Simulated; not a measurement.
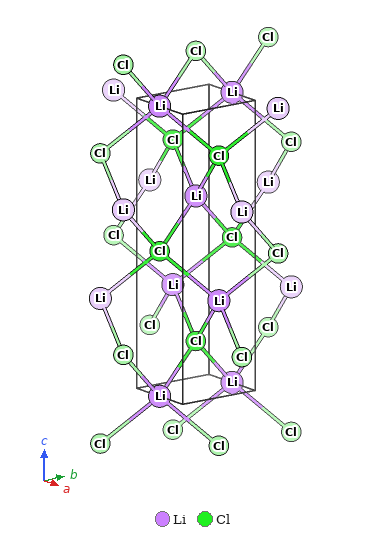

Drawn in the ball-and-stick manner and seen slightly off an axis. The conventional unit cell is outlined; an atom on or near a face, edge or corner is repeated at each equivalent position. Bonded atoms from the next cells complete the picture, in fainter colours.

LiCl, space group P6_422 (No. 181), a = 3.769 Å, b = 3.769 Å, c = 9.252 Å, α = 90.00°, β = 90.00°, γ = 120.00°. Starting structure: a structure type filled with these elements by a generator (whether the compound takes this form wasn't checked). Earlier steps of the study may have refined or changed the cell and positions. The program was used for an electronic-structure calculation on it.

This one geometry was computed with an electronic-structure code (DFT, plane waves, PAW) at three levels of theory: PBE, r2SCAN and HSE06.

Question: How does the band gap change with the level of theory?

Answer: PBE: a gap of 5.70 eV, direct; r2SCAN: a gap of 6.45 eV, direct; HSE06: a gap of 7.05 eV, direct.

Question: Collect the results in a table.

Answer:
| level | cutoff (eV) | k-mesh of the run's cell | gap (eV) | pressure (GPa) |
| --- | --- | --- | --- | --- |
| PBE | 420 | 6×6×4 | 5.70 | 0.0 |
| r2SCAN | 500 | 6×6×4 | 6.45 | -0.6 |
| HSE06 | 420 | 6×6×2 | 7.05 | -0.5 |

Gaps are taken on the k-mesh, the band path or extra points of each run.

Wall-clock times with 6 atoms in the input: PBE single point, 30 s; r2SCAN single point, 37 s; HSE06 single point, 4.5 min. They ran on one thread of AMD EPYC 9R45 (Zen 5). Launch command: `dft run input.yaml --threads 1 --pin off --max-ram 2560MiB --backend cpu --events-out ev --progress --plain --runs-dir out`. This isn't a like-for-like benchmark. The hosts were shared, so the times are rough. The program was a development build.
